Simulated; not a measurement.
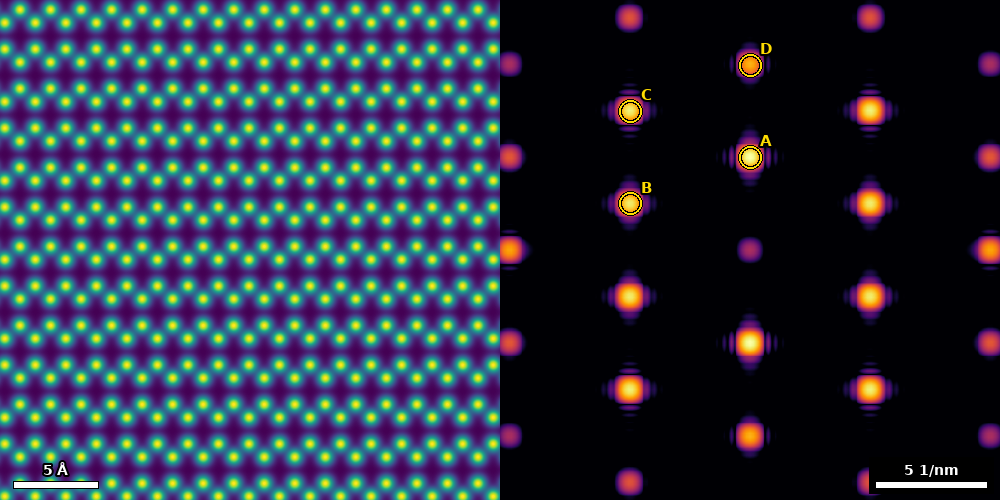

Dark-field STEM-like image of a crystal. Simulation: incoherent imaging, intensity Z^1.7 per atom, probe width 0.70 Å, thin sample. The probe carries 15 % of its weight in a tail 2.5 times as wide. The display is stretched by a gamma of 0.8; percentages refer to the linear signal.

The right panel is the modulus of the image's Fourier transform on a logarithmic scale.

Which lattice spacings do the marked spots stand for, and what angle do A and B enclose?

A: 2.4 Å, B: 1.7 Å, C: 1.2 Å, D: 1.2 Å; A and B enclose about 69°.

The crystal is Mo (P6_3/mmc, No. 194) along [201]; the spots are (010), (-1 1 2), (-1 2 2) and (020). Structure used: the input geometry of a calculation; the starting structure was generated, so it need not be a known form of this composition.

Run time: the r2SCAN single point behind this (2 atoms in its input) took 16 s on 2 threads (processor not recorded). The program was a development build.
